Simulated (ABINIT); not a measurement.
# Run report: Si$_{3}$C, phonon calculation (part 2 of 4)

The same run, continued: Si$_{3}$C (P1, 4 atoms in the cell); Kohn-Sham DFT of a periodic cell, PBE with D3(BJ), JTH PAW PBE v2.0, no spin polarisation (ABINIT 10.8.3); cutoff 380.96 eV, 8×8×4 k-mesh, fermi-dirac of 0.05 eV. The structure was made by a generator; it need not be a known phase. The settings are looser than a standard set-up, so the numbers are not reference values.

Geometry of the input (Å; fractional positions):
```
3.1532  0.0000  0.0000
-1.5766  2.7308  0.0000
0.0000  0.0000  4.4426
Si 0.4998  -0.0115  0.4946
Si 0.0060  0.5128  0.4981
Si 0.4988  0.4839  0.5019
C  0.0083  0.0059  0.4979
```

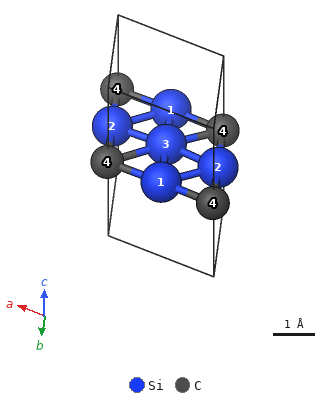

**Figure 1.** The input geometry (ball-and-stick view of the cell of the calculation, seen at an oblique angle; atoms are numbered from 1 in the order of the input). An atom can appear more than once, as a periodic image.

## Log, continued
```
 The list of irreducible perturbations for this q vector is:
    1)    idir= 1    ipert=   1
    2)    idir= 2    ipert=   1
    3)    idir= 3    ipert=   1
    4)    idir= 1    ipert=   2
    5)    idir= 2    ipert=   2
    6)    idir= 3    ipert=   2
    7)    idir= 1    ipert=   3
    8)    idir= 2    ipert=   3
    9)    idir= 3    ipert=   3
   10)    idir= 1    ipert=   4
   11)    idir= 2    ipert=   4
   12)    idir= 3    ipert=   4

================================================================================

--------------------------------------------------------------------------------
 Perturbation wavevector (in red.coord.)   0.000000  0.000000  0.000000
 Perturbation : displacement of atom   1   along direction   1
 The set of symmetries contains only one element for this perturbation.
 symkpt : not enough symmetry to change the number of k points.

--------------------------------------------------------------------------------

--------------------------------------------------------------------------------

 dfpt_looppert : total number of electrons, from k and k+q
  fully or partially occupied states are    1.600000E+01 and    1.600000E+01.
 Initialisation of the first-order wave-functions :
  ireadwf=   0

--- !BeginCycle
iteration_state: {dtset: 2, }
solver: {iscf: 7, nstep: 80, nline: 4, wfoptalg: 10, }
tolerances: {tolvrs: 1.00E-06, }
...

     iter   2DEtotal(Ha)        deltaE(Ha) residm    vres2
-ETOT  1   72.734570561672     -3.947E+01 1.079E-02 3.116E+04
 ETOT  2   54.355636914863     -1.838E+01 6.955E-03 3.802E+02
 ETOT  3   54.167229104372     -1.884E-01 3.697E-04 2.058E+01
 ETOT  4   54.159872097133     -7.357E-03 6.237E-05 1.464E+00
 ETOT  5   54.159679102944     -1.930E-04 3.582E-06 1.592E-01
 ETOT  6   54.159665886180     -1.322E-05 2.293E-07 1.385E-02
 ETOT  7   54.159665290085     -5.961E-07 2.087E-08 1.477E-03
 ETOT  8   54.159665269503     -2.058E-08 1.129E-09 1.406E-04
 ETOT  9   54.159665267788     -1.715E-09 8.947E-11 1.297E-05
 ETOT 10   54.159665267519     -2.687E-10 1.450E-11 1.107E-06
 ETOT 11   54.159665267450     -6.900E-11 1.619E-12 8.519E-08

 At SCF step   11       vres2   =  8.52E-08 < tolvrs=  1.00E-06 =>converged.
================================================================================

 ----iterations are completed or convergence reached----

 Mean square residual over all n,k,spin=   20.539E-15; max=  16.190E-13

 2DEtotal=    0.5415966527E+02 Ha. Also 2DEtotal=    0.147375957055E+04 eV
    (2DErelax=   -5.8045788299E+01 Ha. 2DEnonrelax=    1.1220545357E+02 Ha)
    (  non-var. 2DEtotal :    5.4159646091E+01 Ha)

--------------------------------------------------------------------------------
 Perturbation wavevector (in red.coord.)   0.000000  0.000000  0.000000
 Perturbation : displacement of atom   1   along direction   2
 The set of symmetries contains only one element for this perturbation.
 symkpt : not enough symmetry to change the number of k points.

--------------------------------------------------------------------------------

--------------------------------------------------------------------------------

 dfpt_looppert : total number of electrons, from k and k+q
  fully or partially occupied states are    1.600000E+01 and    1.600000E+01.
 Initialisation of the first-order wave-functions :
  ireadwf=   0

--- !BeginCycle
iteration_state: {dtset: 2, }
solver: {iscf: 7, nstep: 80, nline: 4, wfoptalg: 10, }
tolerances: {tolvrs: 1.00E-06, }
...

     iter   2DEtotal(Ha)        deltaE(Ha) residm    vres2
-ETOT  1   118.84512305404     -4.398E+01 2.791E-02 3.205E+04
 ETOT  2   100.47851375087     -1.837E+01 6.744E-03 5.069E+02
 ETOT  3   100.22393170523     -2.546E-01 6.456E-04 3.241E+01
 ETOT  4   100.21017274924     -1.376E-02 4.899E-05 2.054E+00
 ETOT  5   100.20984725067     -3.255E-04 1.076E-06 2.276E-01
 ETOT  6   100.20981603028     -3.122E-05 7.389E-08 1.659E-02
 ETOT  7   100.20981428817     -1.742E-06 4.454E-09 1.688E-03
 ETOT  8   100.20981419290     -9.528E-08 8.867E-10 1.641E-04
 ETOT  9   100.20981418339     -9.503E-09 2.755E-11 1.579E-05
 ETOT 10   100.20981418310     -2.955E-10 3.408E-12 1.650E-06
 ETOT 11   100.20981418291     -1.885E-10 6.982E-13 1.460E-07

 At SCF step   11       vres2   =  1.46E-07 < tolvrs=  1.00E-06 =>converged.
================================================================================

 ----iterations are completed or convergence reached----

 Mean square residual over all n,k,spin=   35.633E-15; max=  69.821E-14

 2DEtotal=    0.1002098142E+03 Ha. Also 2DEtotal=    0.272684795937E+04 eV
    (2DErelax=   -6.2611383571E+01 Ha. 2DEnonrelax=    1.6282119775E+02 Ha)
    (  non-var. 2DEtotal :    1.0020982870E+02 Ha)

--------------------------------------------------------------------------------
 Perturbation wavevector (in red.coord.)   0.000000  0.000000  0.000000
 Perturbation : displacement of atom   1   along direction   3
 The set of symmetries contains only one element for this perturbation.
 symkpt : not enough symmetry to change the number of k points.

--------------------------------------------------------------------------------

--------------------------------------------------------------------------------

 dfpt_looppert : total number of electrons, from k and k+q
  fully or partially occupied states are    1.600000E+01 and    1.600000E+01.
 Initialisation of the first-order wave-functions :
  ireadwf=   0

--- !BeginCycle
iteration_state: {dtset: 2, }
solver: {iscf: 7, nstep: 80, nline: 4, wfoptalg: 10, }
tolerances: {tolvrs: 1.00E-06, }
...

     iter   2DEtotal(Ha)        deltaE(Ha) residm    vres2
-ETOT  1   111.45287120061      5.174E+01 6.389E-02 6.795E+05
 ETOT  2  -49.778913277072     -1.612E+02 1.240E-02 3.240E+04
 ETOT  3  -56.861247114999     -7.082E+00 1.274E-03 1.116E+03
 ETOT  4  -57.091029054841     -2.298E-01 4.803E-05 3.693E+01
 ETOT  5  -57.093358969908     -2.330E-03 2.346E-06 3.061E+00
 ETOT  6  -57.093420687601     -6.172E-05 8.420E-08 2.892E-01
 ETOT  7  -57.093423419580     -2.732E-06 3.133E-09 2.921E-02
 ETOT  8  -57.093423593178     -1.736E-07 1.007E-10 2.809E-03
 ETOT  9  -57.093423630046     -3.687E-08 3.251E-11 2.629E-04
 ETOT 10  -57.093423632422     -2.376E-09 6.655E-12 2.730E-05
 ETOT 11  -57.093423632493     -7.080E-11 1.379E-13 3.144E-06
 ETOT 12  -57.093423632533     -4.025E-11 6.756E-14 2.772E-07

 At SCF step   12       vres2   =  2.77E-07 < tolvrs=  1.00E-06 =>converged.
================================================================================

 ----iterations are completed or convergence reached----

 Mean square residual over all n,k,spin=   10.708E-15; max=  67.564E-15

 2DEtotal=   -0.5709342363E+02 Ha. Also 2DEtotal=   -0.155359120257E+04 eV
    (2DErelax=   -1.1680620651E+02 Ha. 2DEnonrelax=    5.9712782878E+01 Ha)
    (  non-var. 2DEtotal :   -5.7093356156E+01 Ha)

--------------------------------------------------------------------------------
 Perturbation wavevector (in red.coord.)   0.000000  0.000000  0.000000
 Perturbation : displacement of atom   2   along direction   1
 The set of symmetries contains only one element for this perturbation.
 symkpt : not enough symmetry to change the number of k points.

--------------------------------------------------------------------------------

--------------------------------------------------------------------------------

 dfpt_looppert : total number of electrons, from k and k+q
  fully or partially occupied states are    1.600000E+01 and    1.600000E+01.
 Initialisation of the first-order wave-functions :
  ireadwf=   0

--- !BeginCycle
iteration_state: {dtset: 2, }
solver: {iscf: 7, nstep: 80, nline: 4, wfoptalg: 10, }
tolerances: {tolvrs: 1.00E-06, }
...

     iter   2DEtotal(Ha)        deltaE(Ha) residm    vres2
-ETOT  1   119.21249606905     -4.411E+01 2.210E-02 3.198E+04
 ETOT  2   100.87301439143     -1.834E+01 6.325E-03 5.028E+02
 ETOT  3   100.61968270445     -2.533E-01 6.425E-04 3.237E+01
 ETOT  4   100.60585006378     -1.383E-02 5.307E-05 1.888E+00
 ETOT  5   100.60554022610     -3.098E-04 1.374E-06 1.631E-01
 ETOT  6   100.60551973595     -2.049E-05 6.404E-08 1.352E-02
 ETOT  7   100.60551824884     -1.487E-06 5.127E-09 1.366E-03
 ETOT  8   100.60551818298     -6.586E-08 6.347E-10 1.289E-04
 ETOT  9   100.60551817523     -7.752E-09 2.202E-11 1.205E-05
 ETOT 10   100.60551817514     -9.014E-11 2.275E-12 1.159E-06
 ETOT 11   100.60551817504     -9.908E-11 7.657E-13 9.242E-08

 At SCF step   11       vres2   =  9.24E-08 < tolvrs=  1.00E-06 =>converged.
================================================================================

 ----iterations are completed or convergence reached----

 Mean square residual over all n,k,spin=   24.456E-15; max=  76.571E-14

 2DEtotal=    0.1006055182E+03 Ha. Also 2DEtotal=    0.273761561354E+04 eV
    (2DErelax=   -6.2720977171E+01 Ha. 2DEnonrelax=    1.6332649535E+02 Ha)
    (  non-var. 2DEtotal :    1.0060553725E+02 Ha)

--------------------------------------------------------------------------------
 Perturbation wavevector (in red.coord.)   0.000000  0.000000  0.000000
 Perturbation : displacement of atom   2   along direction   2
 The set of symmetries contains only one element for this perturbation.
 symkpt : not enough symmetry to change the number of k points.

--------------------------------------------------------------------------------

--------------------------------------------------------------------------------

 dfpt_looppert : total number of electrons, from k and k+q
  fully or partially occupied states are    1.600000E+01 and    1.600000E+01.
 Initialisation of the first-order wave-functions :
  ireadwf=   0

--- !BeginCycle
iteration_state: {dtset: 2, }
solver: {iscf: 7, nstep: 80, nline: 4, wfoptalg: 10, }
tolerances: {tolvrs: 1.00E-06, }
...

     iter   2DEtotal(Ha)        deltaE(Ha) residm    vres2
-ETOT  1   72.011177227626     -3.963E+01 1.217E-02 3.105E+04
 ETOT  2   53.734853511187     -1.828E+01 6.878E-03 3.904E+02
 ETOT  3   53.540820650596     -1.940E-01 3.608E-04 2.048E+01
 ETOT  4   53.533539320201     -7.281E-03 5.267E-05 1.474E+00
 ETOT  5   53.533340416347     -1.989E-04 3.013E-06 1.987E-01
 ETOT  6   53.533318736671     -2.168E-05 2.369E-07 1.655E-02
 ETOT  7   53.533317685385     -1.051E-06 2.726E-08 1.796E-03
 ETOT  8   53.533317623764     -6.162E-08 1.399E-09 1.800E-04
 ETOT  9   53.533317620874     -2.890E-09 9.656E-11 1.747E-05
 ETOT 10   53.533317620616     -2.576E-10 1.593E-11 1.475E-06
 ETOT 11   53.533317620564     -5.249E-11 2.346E-12 1.210E-07

 At SCF step   11       vres2   =  1.21E-07 < tolvrs=  1.00E-06 =>converged.
================================================================================

 ----iterations are completed or convergence reached----

 Mean square residual over all n,k,spin=   12.664E-15; max=  23.459E-13

 2DEtotal=    0.5353331762E+02 Ha. Also 2DEtotal=    0.145671578280E+04 eV
    (2DErelax=   -5.8110898673E+01 Ha. 2DEnonrelax=    1.1164421629E+02 Ha)
    (  non-var. 2DEtotal :    5.3533292133E+01 Ha)

--------------------------------------------------------------------------------
 Perturbation wavevector (in red.coord.)   0.000000  0.000000  0.000000
 Perturbation : displacement of atom   2   along direction   3
 The set of symmetries contains only one element for this perturbation.
 symkpt : not enough symmetry to change the number of k points.

--------------------------------------------------------------------------------

--------------------------------------------------------------------------------

 dfpt_looppert : total number of electrons, from k and k+q
  fully or partially occupied states are    1.600000E+01 and    1.600000E+01.
 Initialisation of the first-order wave-functions :
  ireadwf=   0

--- !BeginCycle
iteration_state: {dtset: 2, }
solver: {iscf: 7, nstep: 80, nline: 4, wfoptalg: 10, }
tolerances: {tolvrs: 1.00E-06, }
...

     iter   2DEtotal(Ha)        deltaE(Ha) residm    vres2
-ETOT  1   111.73721006280      5.213E+01 6.426E-02 6.810E+05
 ETOT  2  -49.896325059399     -1.616E+02 1.198E-02 3.244E+04
 ETOT  3  -56.987858353515     -7.092E+00 1.287E-03 1.109E+03
 ETOT  4  -57.216645996182     -2.288E-01 4.770E-05 3.443E+01
 ETOT  5  -57.218874920870     -2.229E-03 1.754E-06 2.720E+00
 ETOT  6  -57.218902591020     -2.767E-05 5.694E-08 2.558E-01
 ETOT  7  -57.218903664986     -1.074E-06 2.078E-09 2.464E-02
 ETOT  8  -57.218903746663     -8.168E-08 1.423E-10 2.213E-03
 ETOT  9  -57.218903760337     -1.367E-08 2.262E-11 1.865E-04
 ETOT 10  -57.218903760406     -6.807E-11 1.410E-12 1.650E-05
 ETOT 11  -57.218903760397      8.228E-12 6.633E-14 1.498E-06
 ETOT 12  -57.218903760426     -2.852E-11 3.437E-14 1.355E-07

 At SCF step   12       vres2   =  1.36E-07 < tolvrs=  1.00E-06 =>converged.
================================================================================

 ----iterations are completed or convergence reached----

 Mean square residual over all n,k,spin=   24.844E-16; max=  34.369E-15

 2DEtotal=   -0.5721890376E+02 Ha. Also 2DEtotal=   -0.155700569080E+04 eV
    (2DErelax=   -1.1682597641E+02 Ha. 2DEnonrelax=    5.9607072652E+01 Ha)
    (  non-var. 2DEtotal :   -5.7218769533E+01 Ha)

--------------------------------------------------------------------------------
 Perturbation wavevector (in red.coord.)   0.000000  0.000000  0.000000
 Perturbation : displacement of atom   3   along direction   1
 The set of symmetries contains only one element for this perturbation.
 symkpt : not enough symmetry to change the number of k points.

--------------------------------------------------------------------------------

--------------------------------------------------------------------------------

 dfpt_looppert : total number of electrons, from k and k+q
  fully or partially occupied states are    1.600000E+01 and    1.600000E+01.
 Initialisation of the first-order wave-functions :
  ireadwf=   0

--- !BeginCycle
iteration_state: {dtset: 2, }
solver: {iscf: 7, nstep: 80, nline: 4, wfoptalg: 10, }
tolerances: {tolvrs: 1.00E-06, }
...

     iter   2DEtotal(Ha)        deltaE(Ha) residm    vres2
-ETOT  1   119.32773864247     -4.388E+01 1.508E-02 3.225E+04
 ETOT  2   100.81133182727     -1.852E+01 6.505E-03 5.063E+02
 ETOT  3   100.55627023585     -2.551E-01 6.316E-04 3.291E+01
 ETOT  4   100.54233062802     -1.394E-02 4.902E-05 2.396E+00
 ETOT  5   100.54192766150     -4.030E-04 9.005E-07 3.513E-01
 ETOT  6   100.54187258534     -5.508E-05 9.651E-08 2.140E-02
 ETOT  7   100.54187019926     -2.386E-06 5.718E-09 2.106E-03
 ETOT  8   100.54187006161     -1.376E-07 7.559E-10 2.011E-04
 ETOT  9   100.54187005160     -1.001E-08 3.742E-11 1.965E-05
 ETOT 10   100.54187005133     -2.667E-10 5.476E-12 2.004E-06
 ETOT 11   100.54187005114     -1.866E-10 6.475E-13 1.773E-07

 At SCF step   11       vres2   =  1.77E-07 < tolvrs=  1.00E-06 =>converged.
================================================================================

 ----iterations are completed or convergence reached----

 Mean square residual over all n,k,spin=   37.930E-15; max=  64.751E-14

 2DEtotal=    0.1005418701E+03 Ha. Also 2DEtotal=    0.273588365985E+04 eV
    (2DErelax=   -6.2661695644E+01 Ha. 2DEnonrelax=    1.6320356569E+02 Ha)
    (  non-var. 2DEtotal :    1.0054186043E+02 Ha)

--------------------------------------------------------------------------------
 Perturbation wavevector (in red.coord.)   0.000000  0.000000  0.000000
 Perturbation : displacement of atom   3   along direction   2
 The set of symmetries contains only one element for this perturbation.
 symkpt : not enough symmetry to change the number of k points.

--------------------------------------------------------------------------------

--------------------------------------------------------------------------------

 dfpt_looppert : total number of electrons, from k and k+q
  fully or partially occupied states are    1.600000E+01 and    1.600000E+01.
 Initialisation of the first-order wave-functions :
  ireadwf=   0

--- !BeginCycle
iteration_state: {dtset: 2, }
solver: {iscf: 7, nstep: 80, nline: 4, wfoptalg: 10, }
tolerances: {tolvrs: 1.00E-06, }
...
```

Timing: the PBE+D3(BJ) phonon run behind this took 13 min (wall time) on one thread of Intel Xeon 6975P-C (Granite Rapids). The host was shared, so the time is rough.
